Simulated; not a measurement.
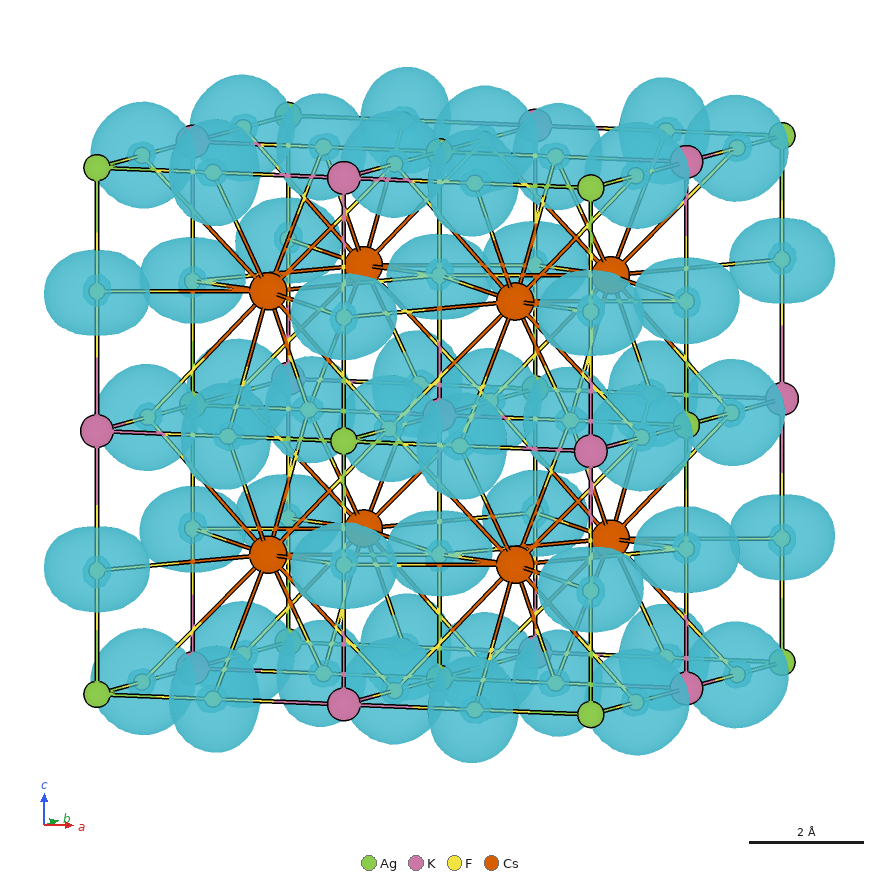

Figure. Cs₂KAgF₆. Isosurface of the electron localisation function at 0.65 (cyan), seen slightly off an axis. Core shells and regions of very low density are left out. Sticks mark near contacts.

Space group Fm-3m; built by placing these elements on a known structure type; not relaxed (largest force 1.0 eV/Å); computed pressure about −3 GPa in this cell.

Level of theory: DFT, PAW plane waves, r2SCAN.

```yaml
crystal:
  lattice:
    - [9.32783, 0.00000, 0.00000]
    - [0.00000, 9.32783, 0.00000]
    - [0.00000, 0.00000, 9.32783]
  atoms:
    - { symbol: Ag, position: [0.00000, 0.00000, 0.00000] }
    - { symbol: Ag, position: [0.50000, 0.50000, 0.00000] }
    - { symbol: Ag, position: [0.50000, 0.00000, 0.50000] }
    - { symbol: Ag, position: [0.00000, 0.50000, 0.50000] }
    - { symbol: K, position: [0.50000, 0.00000, 0.00000] }
    - { symbol: K, position: [0.00000, 0.50000, 0.00000] }
    - { symbol: K, position: [0.00000, 0.00000, 0.50000] }
    - { symbol: K, position: [0.50000, 0.50000, 0.50000] }
    - { symbol: F, position: [0.23500, 0.00000, 0.00000] }
    - { symbol: F, position: [0.73500, 0.50000, 0.00000] }
    - { symbol: F, position: [0.73500, 0.00000, 0.50000] }
    - { symbol: F, position: [0.23500, 0.50000, 0.50000] }
    - { symbol: F, position: [0.00000, 0.23500, 0.00000] }
    - { symbol: F, position: [0.50000, 0.73500, 0.00000] }
    - { symbol: F, position: [0.50000, 0.23500, 0.50000] }
    - { symbol: F, position: [0.00000, 0.73500, 0.50000] }
    - { symbol: F, position: [0.76500, 0.00000, 0.00000] }
    - { symbol: F, position: [0.26500, 0.50000, 0.00000] }
    - { symbol: F, position: [0.26500, 0.00000, 0.50000] }
    - { symbol: F, position: [0.76500, 0.50000, 0.50000] }
    - { symbol: F, position: [0.50000, 0.26500, 0.00000] }
    - { symbol: F, position: [0.00000, 0.76500, 0.00000] }
    - { symbol: F, position: [0.00000, 0.26500, 0.50000] }
    - { symbol: F, position: [0.50000, 0.76500, 0.50000] }
    - { symbol: F, position: [0.00000, 0.00000, 0.23500] }
    - { symbol: F, position: [0.50000, 0.50000, 0.23500] }
    - { symbol: F, position: [0.50000, 0.00000, 0.73500] }
    - { symbol: F, position: [0.00000, 0.50000, 0.73500] }
    - { symbol: F, position: [0.50000, 0.00000, 0.26500] }
    - { symbol: F, position: [0.00000, 0.50000, 0.26500] }
    - { symbol: F, position: [0.00000, 0.00000, 0.76500] }
    - { symbol: F, position: [0.50000, 0.50000, 0.76500] }
    - { symbol: Cs, position: [0.25000, 0.25000, 0.25000] }
    - { symbol: Cs, position: [0.75000, 0.75000, 0.25000] }
    - { symbol: Cs, position: [0.75000, 0.25000, 0.75000] }
    - { symbol: Cs, position: [0.25000, 0.75000, 0.75000] }
    - { symbol: Cs, position: [0.75000, 0.25000, 0.25000] }
    - { symbol: Cs, position: [0.25000, 0.75000, 0.25000] }
    - { symbol: Cs, position: [0.25000, 0.25000, 0.75000] }
    - { symbol: Cs, position: [0.75000, 0.75000, 0.75000] }
```

**What do the ELF domains correspond to?**

At this value the surface marks out 24 regions wrapped around F (the valence shell of each), counted in one cell of 40 atoms. Any copies at cell faces, edges or corners count once.

Values along some short contacts:
Ag–F (2.19 Å): the ELF peaks at about 0.75 in the valence shell of F, 0.6 Å from its nucleus, and drops to about 0.10 between the two atoms: no shared electron pair shows on this line. K–F (2.47 Å): the ELF is about 0.05 at the midpoint; no localised pair shows between them.

The run behind this (10 atoms in its input) took 71 s (wall time) on one thread of Intel Xeon 6975P-C (Granite Rapids). Launch command: `dft run input.yaml --threads 1 --pin off --max-ram 2560MiB --backend cpu --events-out ev --progress --plain --runs-dir out`. The host was shared, and the program was a development build.
